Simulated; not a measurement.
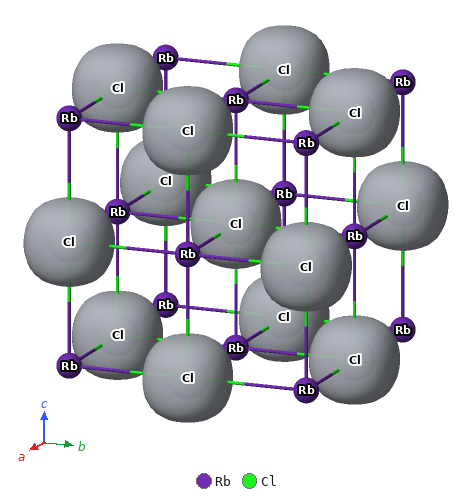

*RbCl. Isosurface of the electron localisation function at 0.8 (grey), seen slightly off an axis. Only the valence region is drawn (cores and ρ < 0.01 e/Å³ removed). Sticks mark near contacts.*

Space group Fm-3m; started from the rocksalt prototype, which need not be the ambient phase; changed on purpose from its base cell (hydrostatic strain -5.0%); computed pressure about 4 GPa in this cell.

Theory: DFT, HSE06, plane waves, PAW.

```xyz
8
Lattice="6.2810 0.0000 0.0000 0.0000 6.2810 0.0000 0.0000 0.0000 6.2810" Properties=species:S:1:pos:R:3 pbc="T T T"
Rb    0.0000    0.0000    0.0000
Rb    3.1405    3.1405    0.0000
Rb    3.1405    0.0000    3.1405
Rb    0.0000    3.1405    3.1405
Cl    3.1405    0.0000    0.0000
Cl    0.0000    3.1405    0.0000
Cl    0.0000    0.0000    3.1405
Cl    3.1405    3.1405    3.1405
```

Describe the localisation domains.

The ELF exceeds this value in four regions wrapped around Cl (the valence shell of each), counted in one cell of 8 atoms. Regions shared between cells count once. Profiles from the grid: Rb–Cl (3.14 Å): the ELF peaks at about 0.85 in the valence shell of Cl, 0.8 Å from its nucleus, and drops to about 0.05 between the two atoms (a largely ionic contact).

Does the calculation make it a metal, or give it a gap?

It is gapped, with a Kohn–Sham gap of 6.8 eV on the k-point mesh (the band edges may lie off the mesh, which would make the gap smaller).

Cost: the HSE06 single point behind this (2 atoms in its input) took 8.9 s of wall time on 4 threads of Arm Neoverse V1, with a peak memory of 0.62 GiB. The command was `dft run input.yaml --threads 4 --pin off --max-ram 4608MiB --backend cpu --events-out ev --progress --plain --runs-dir out`. The host was shared, and the program was a development build.
